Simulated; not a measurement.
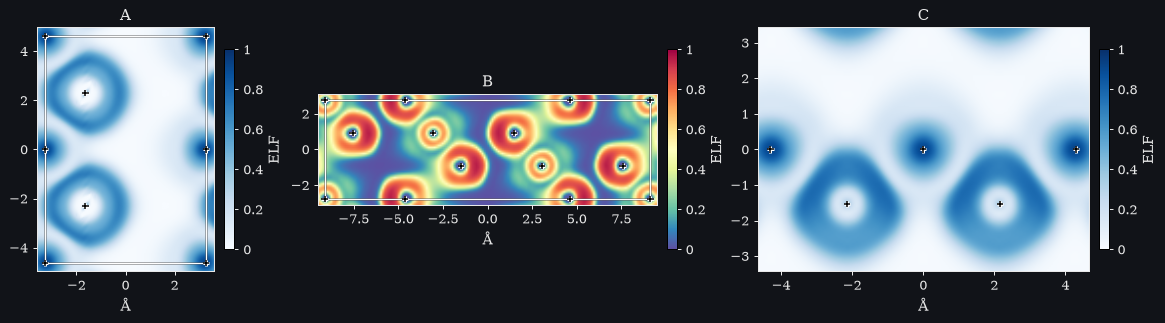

The electron localisation function of 3 systems, each on a plane through atoms (crosses mark nuclei in the plane).

Level of theory: DFT, HSE06, plane waves, PAW.

System 1: CdTe, the (110) plane of the conventional cell. Space group F-43m; started from the zincblende prototype, which need not be the ambient phase; changed on purpose from its base cell (hydrostatic strain -0.5%).

```
CELL_PARAMETERS angstrom
6.52777 0.00000 0.00000
0.00000 0.00000 -6.52777
0.00000 6.52777 0.00000
ATOMIC_POSITIONS crystal
Cd 0.50000 0.50000 0.00000
Cd 0.00000 0.50000 0.50000
Cd 0.00000 0.00000 0.00000
Cd 0.50000 0.00000 0.50000
Te 0.25000 0.75000 0.25000
Te 0.75000 0.75000 0.75000
Te 0.75000 0.25000 0.25000
Te 0.25000 0.25000 0.75000
```

System 2: WS2, the (110) plane of the conventional cell. Space group R-3m; started from the CdCl2 (3R octahedral) bulk prototype, which need not be the ambient phase; not relaxed (largest force 0.4 eV/Å).

```
W S
1.0
     3.19719    0.00000    0.00000
    -1.59860    2.76885    0.00000
     0.00000    0.00000   18.26131
W S
3 6
Direct
  0.00000 0.00000 0.00000
  0.66667 0.33333 0.33333
  0.33333 0.66667 0.66667
  0.00000 0.00000 0.24773
  0.66667 0.33333 0.58106
  0.33333 0.66667 0.91440
  0.66667 0.33333 0.08560
  0.33333 0.66667 0.41894
  0.00000 0.00000 0.75227
```

System 3: CdSnAs2, the (010) plane of the conventional cell. Space group P-4m2; started from the II-IV-V2 ordering on zincblende lattice prototype, which need not be the ambient phase.

```yaml
crystal:
  lattice:
    - [4.29933, 0.00000, 0.00000]
    - [0.00000, 4.29933, 0.00000]
    - [0.00000, 0.00000, 6.16174]
  atoms:
    - { symbol: Cd, position: [0.00000, 0.00000, 0.00000] }
    - { symbol: As, position: [0.00000, 0.50000, 0.24977] }
    - { symbol: Sn, position: [0.50000, 0.50000, 0.50000] }
    - { symbol: As, position: [0.50000, 0.00000, 0.75023] }
```

Q: Match each panel to its system.

A: Panel A is system 1, CdTe: the plane holds Cd and Te. Cd–Te (2.83 Å): the ELF peaks at about 0.70 in the valence shell of Te, 1.2 Å from its nucleus, and is about 0.50 at the midpoint. Panel B is system 2, WS2: the plane holds W and S. W–S (2.42 Å): the ELF peaks at about 0.85 in the valence shell of S, 0.8 Å from its nucleus, and is about 0.40 at the midpoint. Panel C is system 3, CdSnAs2: the plane holds Cd and As. Cd–As (2.64 Å): the ELF is about 0.45 at the midpoint.

Wall time of the runs: HSE06 single point (2 runs, 2 to 3 atoms), 8.1 to 13 s each on 4 threads; HSE06 relaxation (4 atoms), 5.9 min on 2 threads. They ran on Arm Neoverse V2 or Intel Xeon Platinum 8488C (Sapphire Rapids). Launch command of the longest: `dft run input.yaml --threads 2 --pin off --max-ram 2211MiB --backend cpu --events-out ev --progress --plain --runs-dir out`. The times give a sense of scale, and aren't a controlled comparison. The hosts were shared, so the times are rough. The program was a development build.
